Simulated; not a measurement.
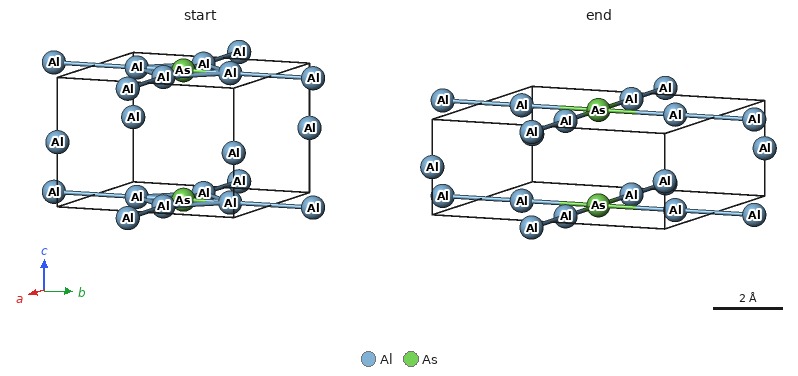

The structure of crystalline Al5As (a generated structure, set up in P4/mmm) (coarse preliminary run) before (left) and after (right) a relaxation, at one scale.

Style: ball-and-stick. Shown: the cell of the calculation, slightly off an axis.

All numbers below come from an electronic-structure code, DFT PBE, scalar-relativistic, plane waves, PAW.

Input file:
```yaml
crystal:
  lattice:
    - [5.60557592, 0.0, 0.0]
    - [0.0, 5.60557592, 0.0]
    - [0.0, 0.0, 3.81811338]
  atoms:
    - { symbol: Al, position: [0.23494474, 0.5, 0.0] }
    - { symbol: Al, position: [0.76505526, 0.5, 0.0] }
    - { symbol: Al, position: [0.5, 0.23494474, 0.0] }
    - { symbol: Al, position: [0.5, 0.76505526, 0.0] }
    - { symbol: Al, position: [0.0, 0.0, 0.5] }
    - { symbol: As, position: [0.5, 0.5, 0.0] }
basis:
  ecutwfc: 420
kpoints:
  mp_grid: { grid: [4, 4, 4] }
hamiltonian:
  xc: pbe
scf:
  occupations: { method: gaussian, width: 0.1 }
  lower_state_search: "off"
output:
  forces: true
  stress: true
  eigenvalues: true
relax:
  adjacent_minimum: "off"
  f_tol: 0.04
  max_steps: 70
  cell: { stress_tol: 0.4 }
```

Command:
```bash
dft run input.yaml --threads 1 --pin off --max-ram 2560MiB --backend cpu --events-out ev --progress --plain --runs-dir out
```

### What changed between the two?

The largest moves relative to the cell, 0.48 Å, are those of Al1, Al2, Al3 and Al4. Al2 goes along +a. As stays in place. Cell: a = b 5.606 → 7.392 Å (+31.9 %), c 3.818 → 2.816 Å (−26.2 %). Volume +28.3 %. Among the contacts that change: Al1–Al3 2.101 → 3.450 Å, As6–As6 3.818 → 2.816 Å, Al1–As6 1.486 → 2.440 Å, Al1–Al2 2.634 → 2.513 Å. Near contacts open, among them: Al1–Al3 (2.10 → 3.45 Å), Al1–Al4 (2.10 → 3.45 Å), Al2–Al3 (2.10 → 3.45 Å), Al2–Al4 (2.10 → 3.45 Å). The space group stays P4/mmm (No. 123). Over 11 accepted moves (13 points after the start) the energy falls by 9687 meV per atom. Largest force component: 58 eV/Å at the start, 0.0087 eV/Å at the end. Pressure: 145.23 GPa at the start and 0.22 GPa at the end. The SCF was repeated twice at an unchanged geometry on a basis and grid sized afresh for the cell, which shifted the energy by 52.1 meV per atom at most.

Limits of the set-up: the k-point mesh may be coarse for a cell with partly filled bands.

The PBE cell relaxation behind this (6 atoms in its input) took 58 s on one thread of Arm Neoverse V1, with a peak memory of 0.38 GiB. The host was shared with other jobs. The program was a development build.
